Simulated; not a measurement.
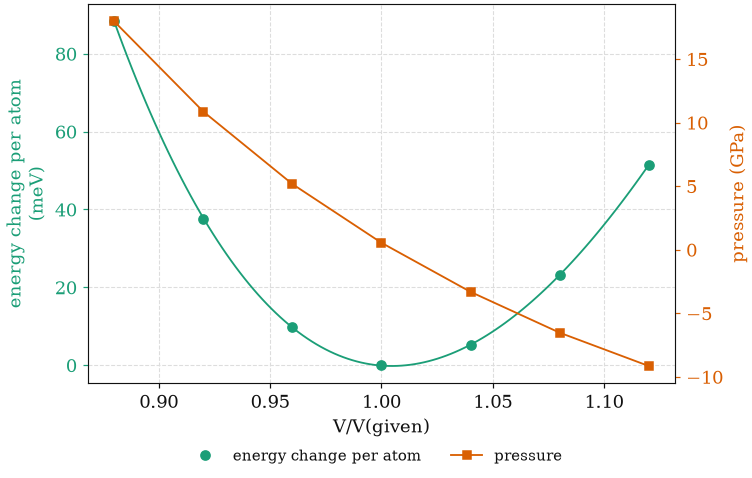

Method: plane-wave DFT, scalar-relativistic PAW made under PBE with cores redone for the functional, no dispersion; the given relaxed cell is scaled uniformly, energy at zero smearing counts from the unscaled cell, pressure at the given Fermi-Dirac smearing is positive in compression. Level: LDA, no spin polarisation.

wave cutoff 420 eV; smearing width 0.1 eV; k mesh 13×13×11.

Cell as given: a = 3.224 Å, b = 3.224 Å, c = 3.186 Å, α = 90.00°, β = 90.00°, γ = 120.00°; 2 atoms.

Caption: Energy change per atom and pressure against V/V(given) for P, space group P6_3/mmc (No. 194).

V(given) is 14.34 Å³/atom.

A third-order Birch–Murnaghan fit gives V0 = 14.40 Å³/atom, B0 = 104 GPa and B′ = 3.8. The energy change per atom is 88.29 meV at V/V(given) 0.88 and 51.47 meV at 1.12; the lowest computed point is at V/V(given) 1.00 (0.00 meV), in a single well. The pressure falls from 17.95 GPa at V/V(given) 0.88 to −9.15 GPa at 1.12, and changes sign near 1.01.

Time and hardware: 7 timed runs behind this (inputs of 2 atoms) took 1 to 1.4 s of wall time each (median 1.1 s), on 2 threads (processor not recorded). The program was a development build.
